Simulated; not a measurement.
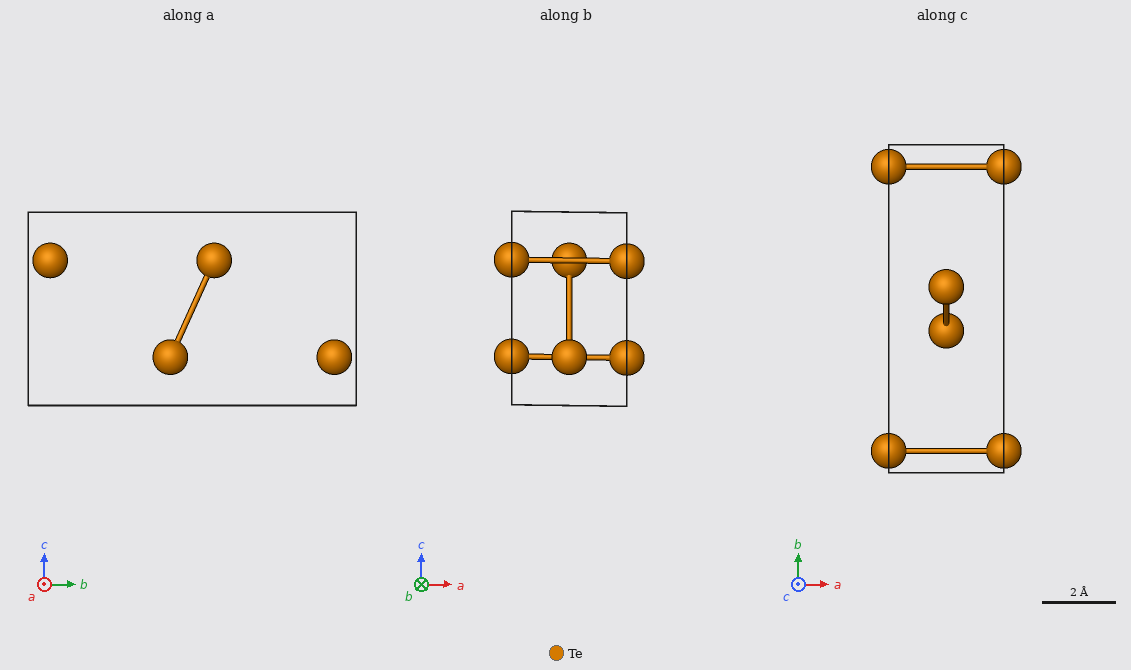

This ball-and-stick model is shown along the a axis, along the b axis and along the c axis. The conventional unit cell is outlined; an atom on or near a face, edge or corner is repeated at each equivalent position.

Lattice parameters: a = 3.1783 Å, b = 9.0450 Å, c = 5.3360 Å, α = 90.000°, β = 90.767°, γ = 90.000°.

Express the structure as a CIF in P1 with every atom of the cell, with free fractional coordinates to two decimals.

Answer.
```cif
data_structure
_symmetry_space_group_name_H-M 'P 1'
_symmetry_Int_Tables_number 1
_cell_length_a 3.1783
_cell_length_b 9.0450
_cell_length_c 5.3360
_cell_angle_alpha 90.000
_cell_angle_beta 90.767
_cell_angle_gamma 90.000
_cell_volume 153.38
loop_
_atom_site_label
_atom_site_type_symbol
_atom_site_fract_x
_atom_site_fract_y
_atom_site_fract_z
_atom_site_occupancy
Te1 Te 0.00 0.07 0.75 1
Te2 Te 0.00 0.93 0.25 1
Te3 Te 0.50 0.57 0.75 1
Te4 Te 0.50 0.43 0.25 1
```

The structure was taken from a structure type filled with this element by a generator (whether the element takes this form wasn't checked). Earlier steps of the study may have refined or changed the cell and positions. The program was used for an electronic-structure calculation on it.

Time and hardware: the PBE equation of state behind this (2 atoms in its input) took 38 s (wall time) on one thread of Intel Xeon Platinum 8259CL (Skylake/Cascade Lake). Command: `dft run input.yaml --threads 1 --pin off --max-ram 3584MiB --backend cpu --events-out ev --progress --plain --runs-dir out`. The host was shared, and the program was a development build.
